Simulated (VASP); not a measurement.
System: PbSe.

```cif
data_structure
_symmetry_space_group_name_H-M 'P 1'
_symmetry_Int_Tables_number 1
_cell_length_a 6.4434
_cell_length_b 6.4434
_cell_length_c 6.4434
_cell_angle_alpha 90.000
_cell_angle_beta 90.000
_cell_angle_gamma 90.000
_cell_volume 267.51
loop_
_atom_site_label
_atom_site_type_symbol
_atom_site_fract_x
_atom_site_fract_y
_atom_site_fract_z
_atom_site_occupancy
Pb1 Pb 0.50000 0.50000 0.00000 1
Pb2 Pb 0.00000 0.50000 0.50000 1
Pb3 Pb 0.00000 0.00000 0.00000 1
Pb4 Pb 0.50000 0.00000 0.50000 1
Se1 Se 0.25000 0.75000 0.25000 1
Se2 Se 0.75000 0.75000 0.75000 1
Se3 Se 0.75000 0.25000 0.25000 1
Se4 Se 0.25000 0.25000 0.75000 1
```

Space group F-43m; a generated structure, not necessarily the stable one; changed on purpose from its base cell (volume × 0.888 of the coarse rest volume); computed pressure about 6 GPa in this cell.

Method: Kohn-Sham DFT of a periodic cell, LDA, VASP PAW LDA potentials, recommended in VASP 6.6.1.

Q: What will maps of the valence pseudo-density and electron localisation function show?

A: Pb–Se (2.79 Å): ρ is about 0.33 e/Å³ halfway; the ELF is about 0.35 at the midpoint.

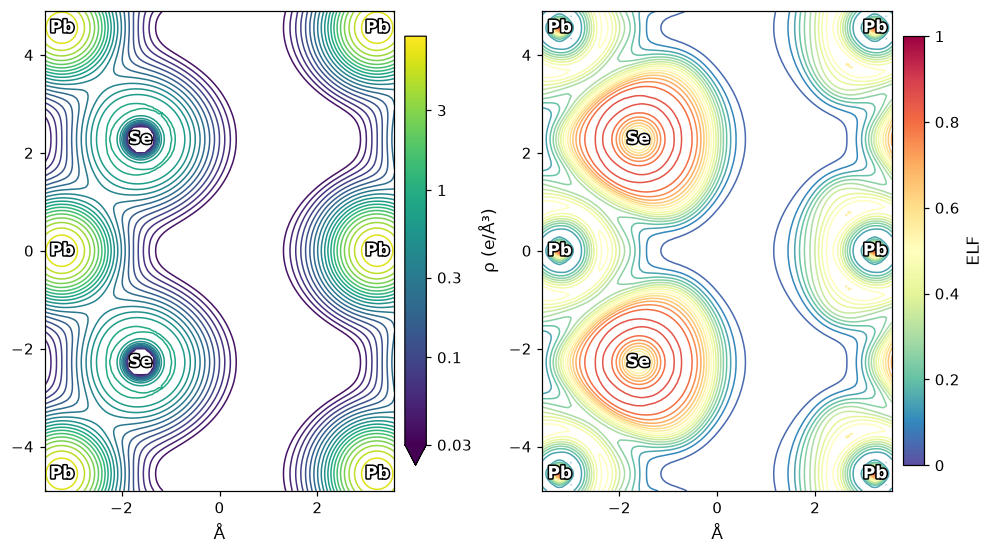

Computed valence pseudo-density and electron localisation function on the (101) plane of the conventional cell, in this order. 

In a PAW calculation such maps are meaningful between the atoms, not at the nuclei.

The LDA single point behind this (2 atoms in its input) took 40 s of wall time on one MPI rank of Intel Xeon Platinum 8488C (Sapphire Rapids). The command was `mpirun -np 1 vasp_std > vasp.out`. The host was shared with other jobs, which can slow a run.
